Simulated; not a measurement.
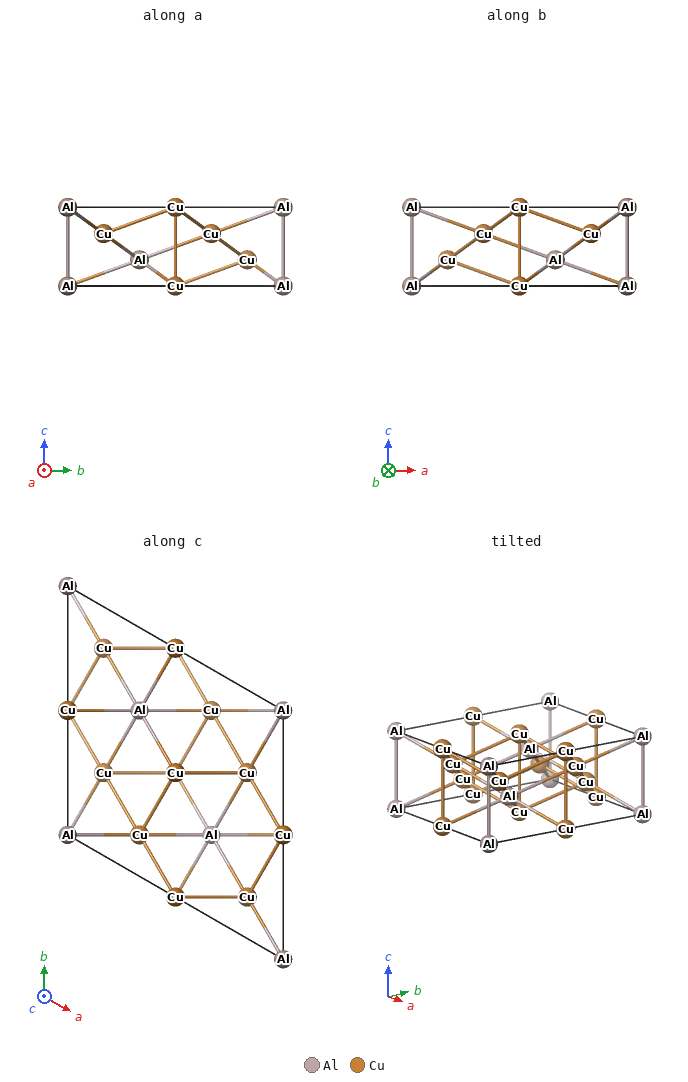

Crystal structure, ball-and-stick style, seen along the a axis, along the b axis, along the c axis and slightly off an axis. Thin lines show the conventional unit cell, with boundary atoms drawn in all their periodic places.

Lattice parameters: a = 8.2247 Å, b = 8.2247 Å, c = 2.5998 Å, α = 90.000°, β = 90.000°, γ = 120.000°.

> Transcribe the picture into a CIF in P1 with every atom of the cell.

```cif
data_structure
_symmetry_space_group_name_H-M 'P 1'
_symmetry_Int_Tables_number 1
_cell_length_a 8.2247
_cell_length_b 8.2247
_cell_length_c 2.5998
_cell_angle_alpha 90.000
_cell_angle_beta 90.000
_cell_angle_gamma 120.000
_cell_volume 152.31
loop_
_atom_site_label
_atom_site_type_symbol
_atom_site_fract_x
_atom_site_fract_y
_atom_site_fract_z
_atom_site_occupancy
Al1 Al 0.0000 0.0000 0.0000 1
Cu1 Cu 0.8333 0.6667 0.6667 1
Cu2 Cu 0.6667 0.8333 0.3333 1
Cu3 Cu 0.1667 0.8333 0.3333 1
Al2 Al 0.6667 0.3333 0.3333 1
Cu4 Cu 0.5000 0.0000 0.0000 1
Cu5 Cu 0.3333 0.1667 0.6667 1
Cu6 Cu 0.8333 0.1667 0.6667 1
Al3 Al 0.3333 0.6667 0.6667 1
Cu7 Cu 0.1667 0.3333 0.3333 1
Cu8 Cu 0.0000 0.5000 0.0000 1
Cu9 Cu 0.5000 0.5000 0.0000 1
```

Origin of the cell: a structure type filled with these elements by a generator (whether the compound takes this form wasn't checked). Relaxation method: DFT PBE, scalar-relativistic, plane waves, PAW.

Timing: the PBE cell relaxation behind this (4 atoms in its input) took 4.2 min (wall time) on one thread of Arm Neoverse V1, with a peak memory of 0.98 GiB. The command was `dft run input.yaml --threads 1 --pin off --max-ram 3072MiB --backend cpu --events-out ev --progress --plain --runs-dir out`. The host was shared with other jobs. The program was a development build.
